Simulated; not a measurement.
# Geometry relaxation, with input and output: CaF₂ (part 1 of 2)

System: CaF₂ (3 atoms in the cell).
Method: DFT, PBE, PAW with the program's default frozen-core files, scalar-relativistic, no spin polarisation.

The structure was built on a prototype by a generator; it need not be a known phase. It belongs to a series of runs on one base structure; here: cell relaxed at zero pressure.

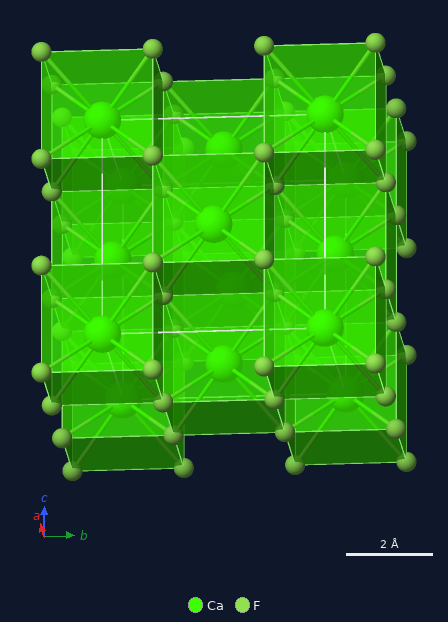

**Figure 1.** The starting structure (polyhedral view of the cell 4 times as large as that of the calculation, set on its symmetry axes, seen at an oblique angle; polyhedra are completed across the faces of the cell). An atom can appear more than once, as a periodic image.

**Input file**
```yaml
crystal:
  lattice:
    - [0.0, 2.6205633371, 2.6205633371]
    - [2.6205633371, 0.0, 2.6205633371]
    - [2.6205633371, 2.6205633371, 0.0]
  atoms:
    - { symbol: Ca, position: [0.0, 0.0, 0.0] }
    - { symbol: F, position: [0.25, 0.25, 0.25] }
    - { symbol: F, position: [0.75, 0.75, 0.75] }
kpoints:
  mp_grid: { grid: [11, 11, 11] }
scf:
  occupations: { method: fermi_dirac, width: 0.1 }
hamiltonian:
  xc: pbe
  pseudopotentials: { kind: paw }
output:
  forces: true
  stress: true
relax:
  f_tol: 0.005
  max_steps: 40
  cell: {}
```

Hardware: 2 threads of Intel Xeon @ 2.50GHz (Skylake/Cascade Lake), 189 GiB of memory available, shared host.

Command:
```bash
dft run input.yaml --threads 2 --pin off --max-ram 5120MiB --backend cpu --events-out ev --progress --plain --runs-dir out
```

**Log**
```
Engine: dft, x86_64-unknown-linux-gnu
Pseudopotentials: kind: paw
Pseudopotential: Ca, paw, valence charge 10, recommended cutoff 420 eV (normal), Ca.paw
Pseudopotential: F, paw, valence charge 7, recommended cutoff 420 eV (normal), F.paw
Functional definition: PBE
  parameter kappa = 0.804
  parameter beta = 0.06672455060314922
  exchange = pbe_x(kappa = kappa, mu = beta*pi^2/3)
  correlation = pbe_c(beta = beta)
Crystal: 3 atoms, lattice volume = 35.993 Å³
Basis set: ecut = 420 eV, 725 PW (Γ), exchange–correlation on 50×50×50 points (8 copies of the dense FFT grid, shifted against one another)
Bands: 16, of which v1, the nominal top of the filled ones, is band 12 counted from 1 (11 counted from 0)
Symmetry: 48 space group operations
Space group: Fm-3m (ITA 225), of the structure as read, at distance tolerance 3.3e-5 Å
k-points: 56 of 1331
Non-local potential: Ca, projectors of the file, l = 0: 3, l = 1: 2, l = 2: 2
Non-local potential: F, projectors of the file, l = 0: 2, l = 1: 2, l = 2: 1
PAW form: soft (Blöchl's): semilocal exchange-correlation on the pseudo side does not see the compensation charge
PAW one-centre angular grid: Ca, 110 points (default); XC on 64 Gauss nodes
PAW one-centre angular grid: F, 110 points (default); XC on 64 Gauss nodes
Initial density: superposition of atomic densities (neutral atoms: chi_scale 0, normalization atom), corrected by the library's trained network
Initial wavefunctions: pseudopotential atomic-orbital guess
Functional: x = pbe(κ = 0.804, μ = 0.2195149727645171), c = pbe(β = 0.06672455060314922)
SCF iter   1: F=—  HF=-3439.549540 eV  |F-HF|=—  |Δ(HF+E_count)|=         —  Δρ=1.76e-3  dr2=8.72e-4  ethr=1.77e-3  ⟨swp⟩=6.5  Hψ=5598  notcnv=0
preconditioner: auto → none  [insulator: Δε(μ)=8.117 eV  Ē_g=19.095 eV  σ=0.100 eV  W_gap=1.00  n_scr=14 (ndim 8)  ℏωp=29.0 eV  f_vac=0.106  D(μ)=0.00/eV (n_scr^D=0)  ε∞_Penn≈3.3]
SCF iter   2: F=—  HF=-3439.549822 eV  |F-HF|=—  |Δ(HF+E_count)|=   2.82e-4  Δρ=1.75e-3  dr2=7.11e-4  ethr=3.63e-6  ⟨swp⟩=2.1  Hψ=1997  notcnv=0
SCF iter   3: F=—  HF=-3439.549650 eV  |F-HF|=—  |Δ(HF+E_count)|=   1.72e-4  Δρ=4.52e-4  dr2=4.36e-5  ethr=2.96e-6  ⟨swp⟩=2.0  Hψ=1221  notcnv=0
SCF iter   4: F=—  HF=-3439.550410 eV  |F-HF|=—  |Δ(HF+E_count)|=   7.60e-4  Δρ=1.57e-4  dr2=5.66e-6  ethr=1.82e-7  ⟨swp⟩=2.0  Hψ=1512  notcnv=0
SCF iter   5: F=—  HF=-3439.550419 eV  |F-HF|=—  |Δ(HF+E_count)|=   8.91e-6  Δρ=6.49e-5  dr2=1.26e-6  ethr=2.36e-8  ⟨swp⟩=2.6  Hψ=1473  notcnv=0
SCF iter   6: F=-3439.550419 eV  HF=-3439.550419 eV  |F-HF|=6.17e-8  |Δ(HF+E_count)|=   8.44e-9  Δρ=1.47e-5  dr2=7.14e-8  ethr=4.17e-10  ⟨swp⟩=3.1  Hψ=3638  notcnv=0
SCF 1 converged in 6 iterations: F = -3439.550419 eV  dr2 = 7.14e-8
  greatest PAW one-centre occupation: 0.996 electrons in one spin orbital (limit 2), on the Ca atom at site 0 (counted from 0), in its partial waves of l = 0
relax step   1: F+E_penalty+E_count = -3439.55041932 eV  Δ(F+E_penalty+E_count) = +0.000e0 eV  max|allowed force component| = 8.481e-18 eV/Å  Δτ_max = 0.0000 Å  P = +16.351 GPa  Ω = 35.993 Å³  (6 SCF iters, dr2 threshold 1.00e-7 eV, accepted)
Crystal: 3 atoms, lattice volume = 39.881 Å³
Basis set: ecut = 420 eV, 749 PW (Γ), exchange–correlation on 50×50×50 points (8 copies of the dense FFT grid, shifted against one another)
Initial density: handed on by an earlier stage of this run
Initial wavefunctions: those handed on with the density
iter 1 solved again at ethr=1.49e-4 eV; its pass at ethr=3.10e-3 eV (dr2=3.59e-2 eV) is discarded
SCF iter   1: F=—  HF=-3439.772822 eV  |F-HF|=—  |Δ(HF+E_count)|=         —  Δρ=7.47e-3  dr2=3.60e-2  ethr=1.49e-4  ⟨swp⟩=1.0  Hψ=5533  notcnv=0
preconditioner: auto → none  [insulator: Δε(μ)=7.551 eV  Ē_g=18.685 eV  σ=0.100 eV  W_gap=1.00  n_scr=14 (ndim 8)  ℏωp=27.6 eV  f_vac=0.126  D(μ)=0.00/eV (n_scr^D=0)  ε∞_Penn≈3.2]
SCF iter   2: F=—  HF=-3439.756377 eV  |F-HF|=—  |Δ(HF+E_count)|=   1.64e-2  Δρ=4.80e-3  dr2=5.43e-3  ethr=1.49e-4  ⟨swp⟩=2.0  Hψ=1743  notcnv=0
SCF iter   3: F=—  HF=-3439.755978 eV  |F-HF|=—  |Δ(HF+E_count)|=   3.99e-4  Δρ=2.09e-3  dr2=1.34e-3  ethr=2.26e-5  ⟨swp⟩=2.0  Hψ=1516  notcnv=0
SCF iter   4: F=—  HF=-3439.755835 eV  |F-HF|=—  |Δ(HF+E_count)|=   1.43e-4  Δρ=5.89e-4  dr2=8.85e-5  ethr=5.59e-6  ⟨swp⟩=2.0  Hψ=1231  notcnv=0
SCF iter   5: F=—  HF=-3439.756418 eV  |F-HF|=—  |Δ(HF+E_count)|=   5.83e-4  Δρ=7.74e-5  dr2=1.66e-6  ethr=3.69e-7  ⟨swp⟩=2.9  Hψ=1560  notcnv=0
SCF iter   6: F=-3439.756421 eV  HF=-3439.756421 eV  |F-HF|=1.39e-8  |Δ(HF+E_count)|=   3.49e-6  Δρ=1.51e-5  dr2=7.12e-8  ethr=1.25e-9  ⟨swp⟩=4.0  Hψ=3084  notcnv=0
SCF 2 converged in 6 iterations: F = -3439.756421 eV  dr2 = 7.12e-8
  greatest PAW one-centre occupation: 0.995 electrons in one spin orbital (limit 2), on the Ca atom at site 0 (counted from 0), in its partial waves of l = 0
relax step   2: F+E_penalty+E_count = -3439.75642111 eV  Δ(F+E_penalty+E_count) = -2.060e-1 eV  max|allowed force component| = 4.395e-17 eV/Å  Δτ_max = 0.0000 Å  P = +2.777 GPa  Ω = 39.881 Å³  energy of the carried Pulay correction = -1.502e-2 eV  (6 SCF iters, dr2 threshold 3.00e-7 eV, accepted)
Crystal: 3 atoms, lattice volume = 40.782 Å³
Basis set: ecut = 420 eV, 821 PW (Γ), exchange–correlation on 50×50×50 points (8 copies of the dense FFT grid, shifted against one another)
iter 1 solved again at ethr=7.23e-6 eV; its pass at ethr=3.10e-3 eV (dr2=1.73e-3 eV) is discarded
SCF iter   1: F=—  HF=-3439.761817 eV  |F-HF|=—  |Δ(HF+E_count)|=         —  Δρ=1.66e-3  dr2=1.73e-3  ethr=7.23e-6  ⟨swp⟩=1.5  Hψ=5342  notcnv=0
preconditioner: auto → none  [insulator: Δε(μ)=7.350 eV  Ē_g=18.457 eV  σ=0.100 eV  W_gap=1.00  n_scr=14 (ndim 8)  ℏωp=27.3 eV  f_vac=0.115  D(μ)=0.00/eV (n_scr^D=0)  ε∞_Penn≈3.2]
SCF iter   2: F=—  HF=-3439.761240 eV  |F-HF|=—  |Δ(HF+E_count)|=   5.78e-4  Δρ=1.17e-3  dr2=2.98e-4  ethr=7.22e-6  ⟨swp⟩=2.2  Hψ=1513  notcnv=0
SCF iter   3: F=—  HF=-3439.761714 eV  |F-HF|=—  |Δ(HF+E_count)|=   4.74e-4  Δρ=4.45e-4  dr2=6.92e-5  ethr=1.24e-6  ⟨swp⟩=2.0  Hψ=1512  notcnv=0
SCF iter   4: F=—  HF=-3439.761712 eV  |F-HF|=—  |Δ(HF+E_count)|=   2.14e-6  Δρ=1.16e-4  dr2=3.61e-6  ethr=2.88e-7  ⟨swp⟩=2.0  Hψ=1228  notcnv=0
SCF iter   5: F=-3439.761714 eV  HF=-3439.761714 eV  |F-HF|=1.18e-7  |Δ(HF+E_count)|=   2.43e-6  Δρ=1.58e-5  dr2=7.44e-8  ethr=1.25e-9  ⟨swp⟩=2.6  Hψ=3453  notcnv=0
SCF 3 converged in 5 iterations: F = -3439.761714 eV  dr2 = 7.44e-8
relax step   3: F+E_penalty+E_count = -3439.76171427 eV  Δ(F+E_penalty+E_count) = -5.293e-3 eV  max|allowed force component| = 1.850e-17 eV/Å  Δτ_max = 0.0000 Å  P = +0.298 GPa  Ω = 40.782 Å³  energy of the carried Pulay correction = -1.828e-2 eV  (5 SCF iters, dr2 threshold 3.00e-7 eV, accepted)
Crystal: 3 atoms, lattice volume = 40.893 Å³
iter 1 solved again at ethr=1.06e-7 eV; its pass at ethr=3.10e-3 eV (dr2=2.55e-5 eV) is discarded
SCF iter   1: F=—  HF=-3439.760944 eV  |F-HF|=—  |Δ(HF+E_count)|=         —  Δρ=1.96e-4  dr2=2.34e-5  ethr=1.06e-7  ⟨swp⟩=2.1  Hψ=5224  notcnv=0
preconditioner: auto → none  [insulator: Δε(μ)=7.299 eV  Ē_g=18.410 eV  σ=0.100 eV  W_gap=1.00  n_scr=14 (ndim 8)  ℏωp=27.2 eV  f_vac=0.115  D(μ)=0.00/eV (n_scr^D=0)  ε∞_Penn≈3.2]
SCF iter   2: F=—  HF=-3439.761422 eV  |F-HF|=—  |Δ(HF+E_count)|=   4.79e-4  Δρ=1.18e-4  dr2=3.61e-6  ethr=9.75e-8  ⟨swp⟩=2.2  Hψ=1575  notcnv=0
SCF iter   3: F=—  HF=-3439.761423 eV  |F-HF|=—  |Δ(HF+E_count)|=   4.87e-7  Δρ=5.81e-5  dr2=9.81e-7  ethr=1.50e-8  ⟨swp⟩=2.0  Hψ=1512  notcnv=0
SCF iter   4: F=-3439.761423 eV  HF=-3439.761423 eV  |F-HF|=7.87e-9  |Δ(HF+E_count)|=   5.33e-8  Δρ=1.59e-5  dr2=7.23e-8  ethr=9.24e-10  ⟨swp⟩=3.0  Hψ=3486  notcnv=0
SCF 4 converged in 4 iterations: F = -3439.761423 eV  dr2 = 7.23e-8
relax step   4: F+E_penalty+E_count = -3439.76142287 eV  Δ(F+E_penalty+E_count) = +2.914e-4 eV  max|allowed force component| = 2.853e-17 eV/Å  Δτ_max = 0.0000 Å  P = +0.006 GPa  Ω = 40.893 Å³  energy of the carried Pulay correction = -1.868e-2 eV  (4 SCF iters, dr2 threshold 2.22e-7 eV, accepted)
Basis set: ecut = 420 eV, 821 PW (Γ), exchange–correlation on 54×54×54 points (8 copies of the dense FFT grid, shifted against one another)
Initial wavefunctions: pseudopotential atomic-orbital guess (no wavefunctions were taken with the density)
iter 1 solved again at ethr=3.26e-6 eV; its pass at ethr=3.10e-3 eV (dr2=7.82e-4 eV) is discarded
SCF iter   1: F=—  HF=-3439.804365 eV  |F-HF|=—  |Δ(HF+E_count)|=         —  Δρ=2.21e-3  dr2=3.15e-4  ethr=3.26e-6  ⟨swp⟩=2.2  Hψ=7377  notcnv=0
preconditioner: auto → none  [insulator: Δε(μ)=7.295 eV  Ē_g=18.407 eV  σ=0.100 eV  W_gap=1.00  n_scr=14 (ndim 8)  ℏωp=27.2 eV  f_vac=0.123  D(μ)=0.00/eV (n_scr^D=0)  ε∞_Penn≈3.2]
SCF iter   2: F=—  HF=-3439.805258 eV  |F-HF|=—  |Δ(HF+E_count)|=   8.93e-4  Δρ=9.15e-4  dr2=1.16e-4  ethr=1.31e-6  ⟨swp⟩=2.0  Hψ=1512  notcnv=0
SCF iter   3: F=—  HF=-3439.805513 eV  |F-HF|=—  |Δ(HF+E_count)|=   2.55e-4  Δρ=5.15e-4  dr2=1.78e-5  ethr=4.82e-7  ⟨swp⟩=2.0  Hψ=1232  notcnv=0
SCF iter   4: F=—  HF=-3439.805324 eV  |F-HF|=—  |Δ(HF+E_count)|=   1.89e-4  Δρ=3.48e-5  dr2=1.40e-7  ethr=7.43e-8  ⟨swp⟩=2.0  Hψ=1512  notcnv=0
SCF iter   5: F=—  HF=-3439.805325 eV  |F-HF|=—  |Δ(HF+E_count)|=   1.09e-6  Δρ=6.78e-6  dr2=6.04e-9  ethr=5.83e-10  ⟨swp⟩=2.2  Hψ=1573  notcnv=0
SCF iter   6: F=—  HF=-3439.805325 eV  |F-HF|=—  |Δ(HF+E_count)|=   1.11e-8  Δρ=1.67e-6  dr2=7.83e-10  ethr=2.51e-11  ⟨swp⟩=2.0  Hψ=1558  notcnv=0
SCF iter   7: F=-3439.805325 eV  HF=-3439.805325 eV  |F-HF|=2.27e-12  |Δ(HF+E_count)|=  1.05e-10  Δρ=3.33e-7  dr2=2.54e-11  ethr=1.00e-12  ⟨swp⟩=4.8  Hψ=4291  notcnv=0
SCF 5 converged in 7 iterations: F = -3439.805325 eV  dr2 = 2.54e-11
relax step   5: F+E_penalty+E_count = -3439.80532543 eV  Δ(F+E_penalty+E_count) = -4.390e-2 eV  max|allowed force component| = 2.043e-17 eV/Å  Δτ_max = 0.0000 Å  P = +1.875 GPa  Ω = 40.893 Å³  stress off target by 1.88e0 GPa  SCF on the basis re-selected at this cell (its energy is not comparable with the rows above)  (7 SCF iters)
basis re-selected at this cell: Δ(F+E_penalty+E_count) = -4.390e-2 eV, ΔP = +1.869 GPa vs the last step (what re-selecting the basis moved, of the pressure what is left beyond the Pulay correction that the steps carried, after the strain that the cell walked since its last selection, with what the two solves' SCF thresholds leave and, on support functions, any second-order correction that the steps lacked; it is no measure of the basis error at this ecutwfc). The dense FFT grid was sized anew with the basis: this SCF ran on 27×27×27 points, the steps before it on 25×25×25, so part of this shift can come from that change (see relax.cell in the input reference). This SCF's stress stands 1.88e0 GPa from its target on what of the cell is left free (relax.cell.stress_tol is 5.00e-2 GPa) and its largest allowed force component is 2.04e-17 eV/Å (relax.f_tol is 5.00e-3 eV/Å): not within both, so this SCF does not close the relaxation
Crystal: 3 atoms, lattice volume = 41.613 Å³
Basis set: ecut = 420 eV, 869 PW (Γ), exchange–correlation on 54×54×54 points (8 copies of the dense FFT grid, shifted against one another)
iter 1 solved again at ethr=4.58e-6 eV; its pass at ethr=3.10e-3 eV (dr2=1.10e-3 eV) is discarded
SCF iter   1: F=—  HF=-3439.808302 eV  |F-HF|=—  |Δ(HF+E_count)|=         —  Δρ=1.25e-3  dr2=1.12e-3  ethr=4.58e-6  ⟨swp⟩=1.0  Hψ=5374  notcnv=0
preconditioner: auto → none  [insulator: Δε(μ)=7.220 eV  Ē_g=18.346 eV  σ=0.100 eV  W_gap=1.00  n_scr=14 (ndim 8)  ℏωp=27.0 eV  f_vac=0.131  D(μ)=0.00/eV (n_scr^D=0)  ε∞_Penn≈3.2]
SCF iter   2: F=—  HF=-3439.807936 eV  |F-HF|=—  |Δ(HF+E_count)|=   3.66e-4  Δρ=9.68e-4  dr2=2.14e-4  ethr=4.58e-6  ⟨swp⟩=2.3  Hψ=1515  notcnv=0
SCF iter   3: F=—  HF=-3439.807603 eV  |F-HF|=—  |Δ(HF+E_count)|=   3.32e-4  Δρ=3.59e-4  dr2=4.72e-5  ethr=8.92e-7  ⟨swp⟩=2.0  Hψ=1512  notcnv=0
SCF iter   4: F=—  HF=-3439.807600 eV  |F-HF|=—  |Δ(HF+E_count)|=   3.35e-6  Δρ=8.87e-5  dr2=2.20e-6  ethr=1.96e-7  ⟨swp⟩=2.0  Hψ=1223  notcnv=0
SCF iter   5: F=-3439.807602 eV  HF=-3439.807602 eV  |F-HF|=7.41e-8  |Δ(HF+E_count)|=   1.61e-6  Δρ=1.28e-5  dr2=4.22e-8  ethr=1.25e-9  ⟨swp⟩=4.0  Hψ=3093  notcnv=0
SCF 6 converged in 5 iterations: F = -3439.807602 eV  dr2 = 4.22e-8
relax step   6: F+E_penalty+E_count = -3439.80760178 eV  Δ(F+E_penalty+E_count) = -2.276e-3 eV  max|allowed force component| = 3.662e-17 eV/Å  Δτ_max = 0.0000 Å  P = +0.394 GPa  Ω = 41.613 Å³  energy of the carried Pulay correction = -2.776e-3 eV  (5 SCF iters, dr2 threshold 3.00e-7 eV, accepted)
Crystal: 3 atoms, lattice volume = 41.809 Å³
iter 1 solved again at ethr=3.40e-7 eV; its pass at ethr=3.10e-3 eV (dr2=8.17e-5 eV) is discarded
SCF iter   1: F=—  HF=-3439.807364 eV  |F-HF|=—  |Δ(HF+E_count)|=         —  Δρ=3.37e-4  dr2=8.07e-5  ethr=3.40e-7  ⟨swp⟩=2.0  Hψ=5332  notcnv=0
preconditioner: auto → none  [insulator: Δε(μ)=7.169 eV  Ē_g=18.299 eV  σ=0.100 eV  W_gap=1.00  n_scr=14 (ndim 8)  ℏωp=26.9 eV  f_vac=0.130  D(μ)=0.00/eV (n_scr^D=0)  ε∞_Penn≈3.2]
SCF iter   2: F=—  HF=-3439.807018 eV  |F-HF|=—  |Δ(HF+E_count)|=   3.46e-4  Δρ=2.59e-4  dr2=1.58e-5  ethr=3.36e-7  ⟨swp⟩=2.1  Hψ=1412  notcnv=0
SCF iter   3: F=—  HF=-3439.807017 eV  |F-HF|=—  |Δ(HF+E_count)|=   1.07e-6  Δρ=9.80e-5  dr2=3.48e-6  ethr=6.57e-8  ⟨swp⟩=2.0  Hψ=1512  notcnv=0
SCF iter   4: F=-3439.807017 eV  HF=-3439.807017 eV  |F-HF|=1.05e-7  |Δ(HF+E_count)|=   7.72e-8  Δρ=2.37e-5  dr2=1.61e-7  ethr=1.25e-9  ⟨swp⟩=3.2  Hψ=3646  notcnv=0
SCF 7 converged in 4 iterations: F = -3439.807017 eV  dr2 = 1.61e-7
relax step   7: F+E_penalty+E_count = -3439.80701700 eV  Δ(F+E_penalty+E_count) = +5.848e-4 eV  max|allowed force component| = 2.313e-17 eV/Å  Δτ_max = 0.0000 Å  P = +0.014 GPa  Ω = 41.809 Å³  energy of the carried Pulay correction = -3.610e-3 eV  (4 SCF iters, dr2 threshold 3.00e-7 eV, accepted)
iter 1 solved again at ethr=1.03e-6 eV; its pass at ethr=3.10e-3 eV (dr2=2.47e-4 eV) is discarded
```

Run time: the run behind this (3 atoms in its input) took 20 s of wall time on 2 threads of Intel Xeon at 2.5 GHz (Skylake/Cascade Lake). The machine was shared, and the program was a development build.
